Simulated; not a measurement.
## Run report: C, geometry relaxation (part 1 of 2)

System: C (P6/mmm, 4 atoms in the cell).
Method: DFT PBE, scalar-relativistic, plane waves, PAW, no spin polarisation.

The structure was made by a generator, so it may or may not be a known phase. Figures and captions count atoms from 1; the log counts them from 0 in places.

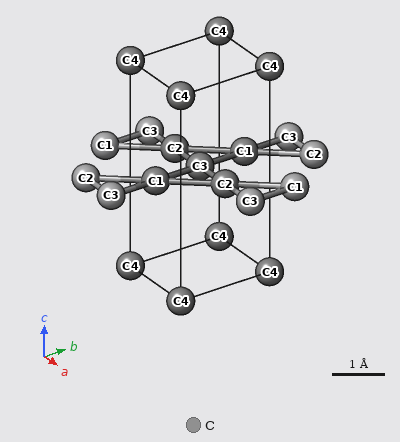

**Figure 1.** The structure as given in the input (ball-and-stick view of the cell of the calculation, seen slightly off an axis; neighbours outside the cell are drawn fainter; atoms are numbered from 1 in the order of the input).

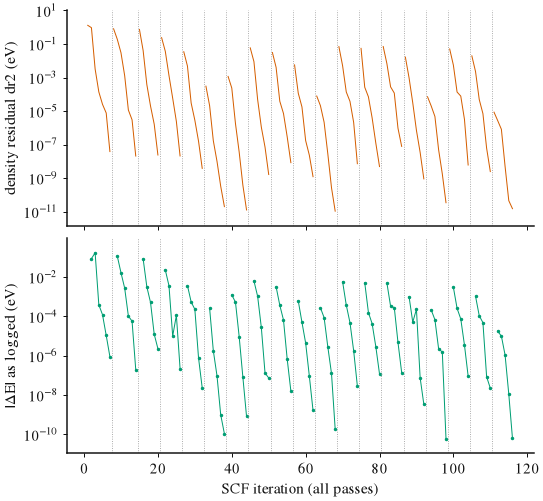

**Figure 2.** Convergence of the self-consistent field: density residual dr2 and size of the energy change against the SCF iteration. The dotted lines part the SCF passes of the relaxation: geometry steps, rejected trials and re-solves on a re-selected basis. The 19 passes take 6 to 7 iterations each, 116 in all.

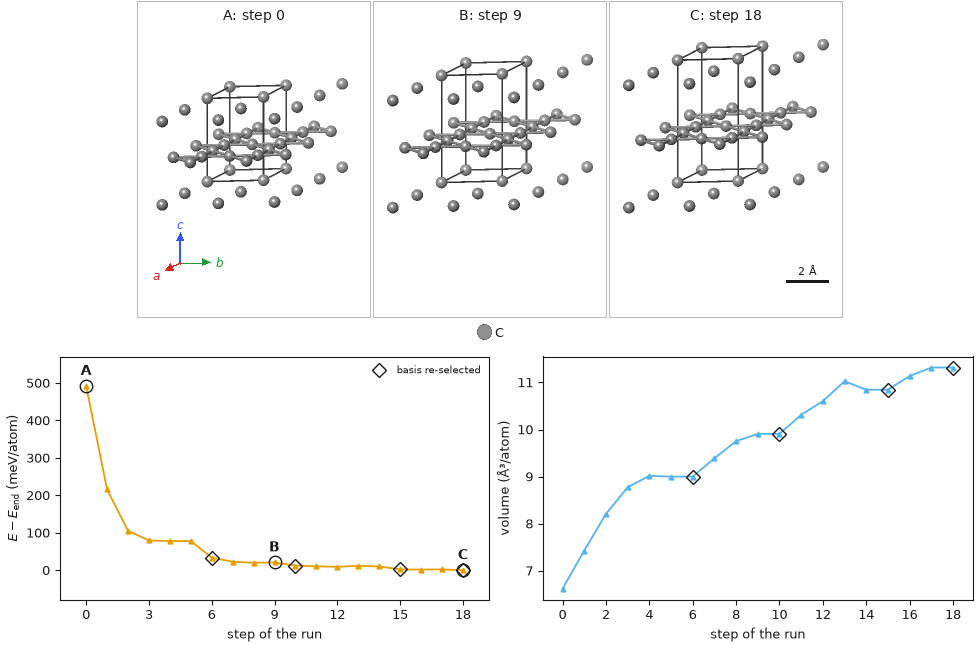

**Figure 3.** Frames of the relaxation (ball-and-stick view of the cell of the calculation, repeated 3 × 2 × 1, seen slightly off an axis) above the curves, on which the letters mark them (the first geometry is step 0 here and step 1 in the log).

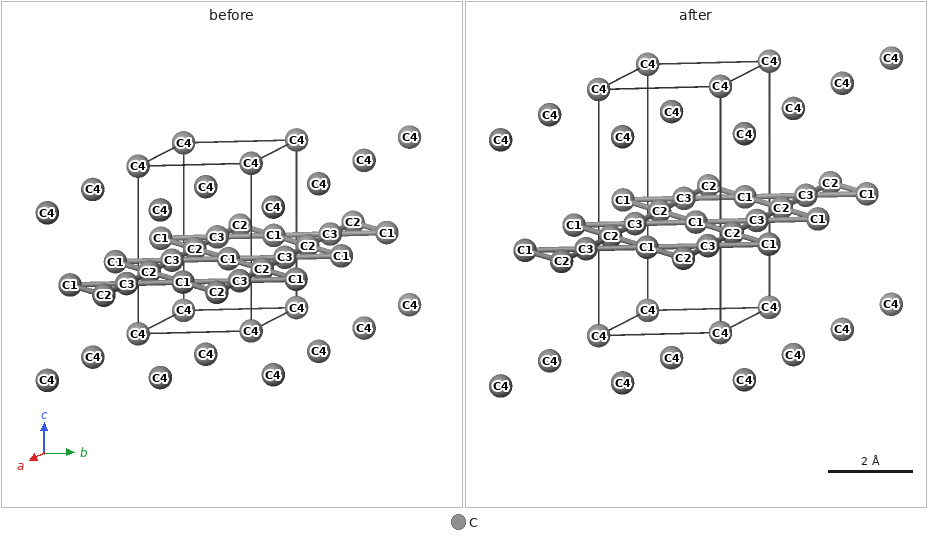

**Figure 4.** Before (left) and after (right) the relaxation, at one scale (ball-and-stick view of the cell of the calculation, repeated 3 × 2 × 1, seen slightly off an axis). Over 14 geometry steps the energy falls by 490 meV per atom. All forces vanish by symmetry, so only the cell relaxes. Pressure: 83.30 GPa at the start and 0.00 GPa at the end. 3 further SCFs at an unchanged geometry re-selected the plane-wave basis for the new cell. The atoms keep their places relative to the cell (all moves are under 0.005 Å). Cell: a = b 2.724 → 2.939 Å (+7.9 %), c 4.120 → 6.050 Å (+46.8 %). Volume +71.0 %. Distances before and after: C1–C2 1.362 → 1.470 Å. The space group stays P6/mmm (No. 191). The energy change given includes the shifts at the re-selections in mid-walk, which come without any move. A last SCF at the same geometry on a re-selected plane-wave basis shifts the energy by −2.3 meV per atom. (Atoms are counted from 1 in the order of the input.)

The input that produced these results follows, with the program's output.

### Input file
```yaml
crystal:
  lattice:
    - [2.7238438, 0.0, 0.0]
    - [-1.3619219, 2.35891792, 0.0]
    - [0.0, 0.0, 4.1201044]
  atoms:
    - { symbol: C, position: [0.5, 0.0, 0.5] }
    - { symbol: C, position: [0.0, 0.5, 0.5] }
    - { symbol: C, position: [0.5, 0.5, 0.5] }
    - { symbol: C, position: [0.0, 0.0, 0.0] }
basis:
  ecutwfc: 420
kpoints:
  mp_grid: { grid: [9, 9, 4] }
hamiltonian:
  xc: pbe
scf:
  occupations: { method: gaussian, width: 0.1 }
  lower_state_search: "off"
output:
  forces: true
  stress: true
  eigenvalues: true
relax:
  adjacent_minimum: "off"
  f_tol: 0.04
  max_steps: 70
  cell: { stress_tol: 0.4 }
```

Run as:
```bash
dft run input.yaml --threads 1 --pin off --max-ram 2048MiB --backend cpu --events-out ev --progress --plain --runs-dir out
```

### Log
```
Engine: dft, x86_64-unknown-linux-gnu
Pseudopotentials: kind: paw
Pseudopotential: C, paw, valence charge 4, recommended cutoff 420 eV (normal), C.paw
Functional definition: PBE
  parameter kappa = 0.804
  parameter beta = 0.06672455060314922
  exchange = pbe_x(kappa = kappa, mu = beta*pi^2/3)
  correlation = pbe_c(beta = beta)
Crystal: 4 atoms, lattice volume = 26.473 Å³
Basis set: ecut = 420 eV, 523 PW (Γ), exchange–correlation on 40×40×60 points (8 copies of the dense FFT grid, shifted against one another)
Bands: 12, of which v1, the nominal top of the filled ones, is band 8 counted from 1 (7 counted from 0)
Symmetry: 24 space group operations
Space group: P6/mmm (ITA 191), of the structure as read, at distance tolerance 3.0e-5 Å
k-points: 36 of 324
Non-local potential: C, projectors of the file, l = 0: 2, l = 1: 2, l = 2: 1
PAW form: soft (Blöchl's): semilocal exchange-correlation on the pseudo side does not see the compensation charge
PAW one-centre angular grid: C, 110 points (default); XC on 64 Gauss nodes
Initial density: superposition of atomic densities (neutral atoms: chi_scale 0, normalization atom), corrected by the library's trained network
Initial wavefunctions: pseudopotential atomic-orbital guess
Functional: x = pbe(κ = 0.804, μ = 0.2195149727645171), c = pbe(β = 0.06672455060314922)
SCF iter   1: F=—  HF=-987.398574 eV  |F-HF|=—  |Δ(HF+E_count)|=         —  Δρ=5.09e-2  dr2=1.30e0  ethr=1.77e-3  ⟨swp⟩=5.9  Hψ=2577  notcnv=0
preconditioner: auto → none  [metal: Δε(μ)=0.093 eV  Ē_g=13.276 eV  σ=0.100 eV  W_gap=0.48  n_scr=2 (ndim 8)  ℏωp=28.9 eV  f_vac=0.000  D(μ)=1.61/eV (n_scr^D=22)  sad-step TF]
SCF iter   2: F=—  HF=-987.313101 eV  |F-HF|=—  |Δ(HF+E_count)|=   8.55e-2  Δρ=3.89e-2  dr2=9.40e-1  ethr=1.77e-3  ⟨swp⟩=1.0  Hψ=720  notcnv=0
SCF iter   3: F=—  HF=-987.143400 eV  |F-HF|=—  |Δ(HF+E_count)|=   1.70e-1  Δρ=5.24e-3  dr2=3.23e-3  ethr=1.77e-3  ⟨swp⟩=2.6  Hψ=783  notcnv=0
SCF iter   4: F=—  HF=-987.143789 eV  |F-HF|=—  |Δ(HF+E_count)|=   3.88e-4  Δρ=1.22e-3  dr2=1.39e-4  ethr=2.02e-5  ⟨swp⟩=2.1  Hψ=915  notcnv=0  defer=10
SCF iter   5: F=—  HF=-987.143910 eV  |F-HF|=—  |Δ(HF+E_count)|=   1.21e-4  Δρ=2.63e-4  dr2=2.51e-5  ethr=8.71e-7  ⟨swp⟩=2.1  Hψ=677  notcnv=0  defer=10
SCF iter   6: F=—  HF=-987.143920 eV  |F-HF|=—  |Δ(HF+E_count)|=   1.08e-5  Δρ=1.13e-4  dr2=7.63e-6  ethr=1.57e-7  ⟨swp⟩=2.2  Hψ=630  notcnv=0  defer=10
SCF iter   7: F=-987.143919 eV  HF=-987.143919 eV  |F-HF|=2.62e-8  |Δ(HF+E_count)|=   8.92e-7  Δρ=9.46e-6  dr2=3.82e-8  ethr=6.25e-10  ⟨swp⟩=5.3  Hψ=1971  notcnv=0
SCF 1 converged in 7 iterations: F = -987.143919 eV  dr2 = 3.82e-8
  greatest PAW one-centre occupation: 0.771 electrons in one spin orbital (limit 2), on the C atom at site 3 (counted from 0), in its partial waves of l = 0
relax step   1: F+E_penalty+E_count = -987.14391943 eV  Δ(F+E_penalty+E_count) = +0.000e0 eV  max|allowed force component| = 4.095e-31 eV/Å  Δτ_max = 0.0000 Å  P = +83.296 GPa  Ω = 26.473 Å³  (7 SCF iters, dr2 threshold 1.00e-7 eV, accepted)
Crystal: 4 atoms, lattice volume = 29.709 Å³
Basis set: ecut = 420 eV, 591 PW (Γ), exchange–correlation on 40×40×60 points (8 copies of the dense FFT grid, shifted against one another)
Initial density: handed on by an earlier stage of this run
Initial wavefunctions: those handed on with the density
SCF iter   1: F=—  HF=-988.383455 eV  |F-HF|=—  |Δ(HF+E_count)|=         —  Δρ=3.56e-2  dr2=8.08e-1  ethr=3.10e-3  ⟨swp⟩=6.8  Hψ=2761  notcnv=0
preconditioner: auto → none  [insulator: Δε(μ)=0.165 eV  Ē_g=12.289 eV  σ=0.100 eV  W_gap=0.58  n_scr=2 (ndim 8)  ℏωp=27.3 eV  f_vac=0.000  D(μ)=2.71/eV (n_scr^D=34)  ε∞_Penn≈5.9]
SCF iter   2: F=—  HF=-988.268587 eV  |F-HF|=—  |Δ(HF+E_count)|=   1.15e-1  Δρ=1.67e-2  dr2=1.91e-1  ethr=3.10e-3  ⟨swp⟩=1.8  Hψ=772  notcnv=0  defer=7
SCF iter   3: F=—  HF=-988.252061 eV  |F-HF|=—  |Δ(HF+E_count)|=   1.65e-2  Δρ=6.84e-3  dr2=3.00e-2  ethr=1.19e-3  ⟨swp⟩=2.0  Hψ=527  notcnv=0  defer=10
SCF iter   4: F=—  HF=-988.249336 eV  |F-HF|=—  |Δ(HF+E_count)|=   2.72e-3  Δρ=1.57e-3  dr2=1.29e-3  ethr=1.87e-4  ⟨swp⟩=1.1  Hψ=688  notcnv=0  defer=9
SCF iter   5: F=—  HF=-988.249232 eV  |F-HF|=—  |Δ(HF+E_count)|=   1.04e-4  Δρ=1.84e-4  dr2=1.15e-5  ethr=8.04e-6  ⟨swp⟩=1.3  Hψ=452  notcnv=0  defer=9
SCF iter   6: F=—  HF=-988.249288 eV  |F-HF|=—  |Δ(HF+E_count)|=   5.68e-5  Δρ=6.83e-5  dr2=3.00e-6  ethr=7.20e-8  ⟨swp⟩=2.2  Hψ=620  notcnv=0  defer=9
SCF iter   7: F=-988.249288 eV  HF=-988.249288 eV  |F-HF|=1.56e-8  |Δ(HF+E_count)|=   1.96e-7  Δρ=6.59e-6  dr2=2.06e-8  ethr=2.50e-9  ⟨swp⟩=4.6  Hψ=1747  notcnv=0
SCF 2 converged in 7 iterations: F = -988.249288 eV  dr2 = 2.06e-8
[... from here on the iterations of each SCF are left out, up to the last one ...]
relax step   2: F+E_penalty+E_count = -988.24928820 eV  Δ(F+E_penalty+E_count) = -1.105e0 eV  max|allowed force component| = 6.861e-31 eV/Å  Δτ_max = 0.0000 Å  P = +38.956 GPa  Ω = 29.709 Å³  energy of the carried Pulay correction = -1.705e-2 eV  (7 SCF iters, dr2 threshold 4.00e-7 eV, accepted)
Crystal: 4 atoms, lattice volume = 32.823 Å³
Basis set: ecut = 420 eV, 627 PW (Γ), exchange–correlation on 40×40×60 points (8 copies of the dense FFT grid, shifted against one another)
preconditioner: auto → none  [metal: Δε(μ)=0.142 eV  Ē_g=11.642 eV  σ=0.100 eV  W_gap=0.50  n_scr=2 (ndim 8)  ℏωp=25.9 eV  f_vac=0.000  D(μ)=2.40/eV (n_scr^D=22)]
SCF 3 converged in 6 iterations: F = -988.690410 eV  dr2 = 2.38e-8
relax step   3: F+E_penalty+E_count = -988.69041038 eV  Δ(F+E_penalty+E_count) = -4.411e-1 eV  max|allowed force component| = 6.574e-31 eV/Å  Δτ_max = 0.0000 Å  P = +13.731 GPa  Ω = 32.823 Å³  energy of the carried Pulay correction = -3.202e-2 eV  (6 SCF iters, dr2 threshold 4.00e-7 eV, accepted)
Crystal: 4 atoms, lattice volume = 35.086 Å³
Basis set: ecut = 420 eV, 687 PW (Γ), exchange–correlation on 40×40×60 points (8 copies of the dense FFT grid, shifted against one another)
preconditioner: auto → none  [metal: Δε(μ)=0.018 eV  Ē_g=11.249 eV  σ=0.100 eV  W_gap=0.10  n_scr=2 (ndim 8)  ℏωp=25.1 eV  f_vac=0.000  D(μ)=2.17/eV (n_scr^D=22)]
SCF 4 converged in 6 iterations: F = -988.794031 eV  dr2 = 2.09e-8
relax step   4: F+E_penalty+E_count = -988.79403120 eV  Δ(F+E_penalty+E_count) = -1.036e-1 eV  max|allowed force component| = 3.147e-30 eV/Å  Δτ_max = 0.0000 Å  P = +3.021 GPa  Ω = 35.086 Å³  energy of the carried Pulay correction = -4.286e-2 eV  (6 SCF iters, dr2 threshold 4.00e-7 eV, accepted)
Crystal: 4 atoms, lattice volume = 36.066 Å³
Basis set: ecut = 420 eV, 701 PW (Γ), exchange–correlation on 40×40×60 points (8 copies of the dense FFT grid, shifted against one another)
preconditioner: auto → none  [insulator: Δε(μ)=0.149 eV  Ē_g=11.209 eV  σ=0.100 eV  W_gap=0.66  n_scr=2 (ndim 8)  ℏωp=24.7 eV  f_vac=0.000  D(μ)=1.35/eV (n_scr^D=10)  ε∞_Penn≈5.9]
SCF 5 converged in 6 iterations: F = -988.799436 eV  dr2 = 3.78e-9
relax step   5: F+E_penalty+E_count = -988.79943551 eV  Δ(F+E_penalty+E_count) = -5.404e-3 eV  max|allowed force component| = 1.298e-30 eV/Å  Δτ_max = 0.0000 Å  P = -0.068 GPa  Ω = 36.066 Å³  energy of the carried Pulay correction = -4.779e-2 eV  (6 SCF iters, dr2 threshold 4.00e-7 eV, accepted)
Crystal: 4 atoms, lattice volume = 35.999 Å³
preconditioner: auto → none  [metal: Δε(μ)=0.049 eV  Ē_g=11.236 eV  σ=0.100 eV  W_gap=0.26  n_scr=2 (ndim 8)  ℏωp=24.8 eV  f_vac=0.000  D(μ)=1.49/eV (n_scr^D=10)]
SCF 6 converged in 6 iterations: F = -988.800014 eV  dr2 = 1.98e-11
relax step   6: F+E_penalty+E_count = -988.80001446 eV  Δ(F+E_penalty+E_count) = -5.789e-4 eV  max|allowed force component| = 5.777e-30 eV/Å  Δτ_max = 0.0000 Å  P = +0.037 GPa  Ω = 35.999 Å³  energy of the carried Pulay correction = -4.739e-2 eV  (6 SCF iters, dr2 threshold 4.00e-7 eV, accepted)
Basis set: ecut = 420 eV, 701 PW (Γ), exchange–correlation on 40×40×72 points (8 copies of the dense FFT grid, shifted against one another)
Initial wavefunctions: pseudopotential atomic-orbital guess (no wavefunctions were taken with the density)
preconditioner: auto → none  [metal: Δε(μ)=0.047 eV  Ē_g=11.216 eV  σ=0.100 eV  W_gap=0.26  n_scr=2 (ndim 8)  ℏωp=24.8 eV  f_vac=0.000  D(μ)=1.32/eV (n_scr^D=8)]
SCF 7 converged in 6 iterations: F = -988.976548 eV  dr2 = 1.25e-11
relax step   7: F+E_penalty+E_count = -988.97654814 eV  Δ(F+E_penalty+E_count) = -1.765e-1 eV  max|allowed force component| = 3.957e-30 eV/Å  Δτ_max = 0.0000 Å  P = +4.183 GPa  Ω = 35.999 Å³  stress off target by 7.47e0 GPa  SCF on the basis re-selected at this cell (its energy is not comparable with the rows above)  (6 SCF iters)
basis re-selected at this cell: Δ(F+E_penalty+E_count) = -1.765e-1 eV, ΔP = +4.146 GPa vs the last step (what re-selecting the basis moved, of the pressure what is left beyond the Pulay correction that the steps carried, after the strain that the cell walked since its last selection, with what the two solves' SCF thresholds leave and, on support functions, any second-order correction that the steps lacked; it is no measure of the basis error at this ecutwfc). The dense FFT grid was sized anew with the basis: this SCF ran on 20×20×36 points, the steps before it on 20×20×30, so part of this shift can come from that change (see relax.cell in the input reference). This SCF's stress stands 7.47e0 GPa from its target on what of the cell is left free (relax.cell.stress_tol is 4.00e-1 GPa) and its largest allowed force component is 3.96e-30 eV/Å (relax.f_tol is 4.00e-2 eV/Å): not within both, so this SCF does not close the relaxation
Crystal: 4 atoms, lattice volume = 37.551 Å³
Basis set: ecut = 420 eV, 713 PW (Γ), exchange–correlation on 40×40×72 points (8 copies of the dense FFT grid, shifted against one another)
preconditioner: auto → none  [insulator: Δε(μ)=0.185 eV  Ē_g=11.118 eV  σ=0.100 eV  W_gap=0.71  n_scr=2 (ndim 8)  ℏωp=24.2 eV  f_vac=0.000  D(μ)=1.13/eV (n_scr^D=2)  ε∞_Penn≈5.8]
SCF 8 converged in 6 iterations: F = -989.021553 eV  dr2 = 1.63e-9
relax step   8: F+E_penalty+E_count = -989.02155328 eV  Δ(F+E_penalty+E_count) = -4.501e-2 eV  max|allowed force component| = 1.230e-29 eV/Å  Δτ_max = 0.0000 Å  P = +1.951 GPa  Ω = 37.551 Å³  energy of the carried Pulay correction = -7.641e-3 eV  (6 SCF iters, dr2 threshold 4.00e-7 eV, accepted)
Crystal: 4 atoms, lattice volume = 39.008 Å³
Basis set: ecut = 420 eV, 737 PW (Γ), exchange–correlation on 40×40×72 points (8 copies of the dense FFT grid, shifted against one another)
preconditioner: auto → none  [metal: Δε(μ)=0.078 eV  Ē_g=11.081 eV  σ=0.100 eV  W_gap=0.38  n_scr=2 (ndim 8)  ℏωp=23.8 eV  f_vac=0.000  D(μ)=1.61/eV (n_scr^D=10)]
SCF 9 converged in 6 iterations: F = -989.031067 eV  dr2 = 8.31e-9
relax step   9: F+E_penalty+E_count = -989.03106743 eV  Δ(F+E_penalty+E_count) = -9.514e-3 eV  max|allowed force component| = 6.573e-31 eV/Å  Δτ_max = 0.0000 Å  P = +0.967 GPa  Ω = 39.008 Å³  energy of the carried Pulay correction = -1.664e-2 eV  (6 SCF iters, dr2 threshold 4.00e-7 eV, accepted)
Crystal: 4 atoms, lattice volume = 39.627 Å³
Basis set: ecut = 420 eV, 761 PW (Γ), exchange–correlation on 40×40×72 points (8 copies of the dense FFT grid, shifted against one another)
preconditioner: auto → none  [metal: Δε(μ)=0.048 eV  Ē_g=11.047 eV  σ=0.100 eV  W_gap=0.27  n_scr=2 (ndim 8)  ℏωp=23.6 eV  f_vac=0.000  D(μ)=2.18/eV (n_scr^D=22)]
SCF 10 converged in 6 iterations: F = -989.028695 eV  dr2 = 1.21e-9
relax step  10: F+E_penalty+E_count = -989.02869514 eV  Δ(F+E_penalty+E_count) = +2.372e-3 eV  max|allowed force component| = 3.287e-31 eV/Å  Δτ_max = 0.0000 Å  P = +0.163 GPa  Ω = 39.627 Å³  energy of the carried Pulay correction = -2.089e-2 eV  (6 SCF iters, dr2 threshold 4.00e-7 eV, accepted)
preconditioner: auto → none  [metal: Δε(μ)=0.045 eV  Ē_g=11.053 eV  σ=0.100 eV  W_gap=0.25  n_scr=2 (ndim 8)  ℏωp=23.6 eV  f_vac=0.000  D(μ)=2.28/eV (n_scr^D=22)]
SCF 11 converged in 6 iterations: F = -989.062223 eV  dr2 = 1.06e-11
relax step  11: F+E_penalty+E_count = -989.06222284 eV  Δ(F+E_penalty+E_count) = -3.353e-2 eV  max|allowed force component| = 8.217e-31 eV/Å  Δτ_max = 0.0000 Å  P = +0.479 GPa  Ω = 39.627 Å³  stress off target by 1.65e0 GPa  SCF on the basis re-selected at this cell (its energy is not comparable with the rows above)  (6 SCF iters)
basis re-selected at this cell: Δ(F+E_penalty+E_count) = -3.353e-2 eV, ΔP = +0.316 GPa vs the last step (what re-selecting the basis moved, of the pressure what is left beyond the Pulay correction that the steps carried, after the strain that the cell walked since its last selection, with what the two solves' SCF thresholds leave and, on support functions, any second-order correction that the steps lacked; it is no measure of the basis error at this ecutwfc). This SCF's stress stands 1.65e0 GPa from its target on what of the cell is left free (relax.cell.stress_tol is 4.00e-1 GPa) and its largest allowed force component is 8.22e-31 eV/Å (relax.f_tol is 4.00e-2 eV/Å): not within both, so this SCF does not close the relaxation
Crystal: 4 atoms, lattice volume = 41.244 Å³
Basis set: ecut = 420 eV, 799 PW (Γ), exchange–correlation on 40×40×72 points (8 copies of the dense FFT grid, shifted against one another)
preconditioner: auto → none  [metal: Δε(μ)=0.060 eV  Ē_g=10.973 eV  σ=0.100 eV  W_gap=0.31  n_scr=4 (ndim 8)  ℏωp=23.1 eV  f_vac=0.000  D(μ)=2.65/eV (n_scr^D=34)]
the search or the solves at the SCF's close seem to have found levels that the self-consistency loop had missed (the run counts 1). By its estimate they hold under 1e-12 electrons; where the run keeps them, the occupations were computed again with them
SCF 12 converged in 6 iterations: F = -989.069921 eV  dr2 = 7.21e-9
relax step  12: F+E_penalty+E_count = -989.06992144 eV  Δ(F+E_penalty+E_count) = -7.699e-3 eV  max|allowed force component| = 5.598e-31 eV/Å  Δτ_max = 0.0000 Å  P = -0.272 GPa  Ω = 41.244 Å³  energy of the carried Pulay correction = -7.396e-3 eV  (6 SCF iters, dr2 threshold 4.00e-7 eV, accepted)
Crystal: 4 atoms, lattice volume = 42.411 Å³
Basis set: ecut = 420 eV, 835 PW (Γ), exchange–correlation on 40×40×72 points (8 copies of the dense FFT grid, shifted against one another)
preconditioner: auto → none  [metal: Δε(μ)=0.022 eV  Ē_g=11.045 eV  σ=0.100 eV  W_gap=0.12  n_scr=4 (ndim 8)  ℏωp=22.8 eV  f_vac=0.000  D(μ)=2.11/eV (n_scr^D=22)]
SCF 13 converged in 6 iterations: F = -989.075189 eV  dr2 = 4.86e-9
```

Cost: the PBE cell relaxation behind this (4 atoms in its input) needed 12 s of wall time on one thread of Intel Xeon 6975P-C (Granite Rapids), with a peak memory of 0.36 GiB. The host was shared, and the program was a development build.
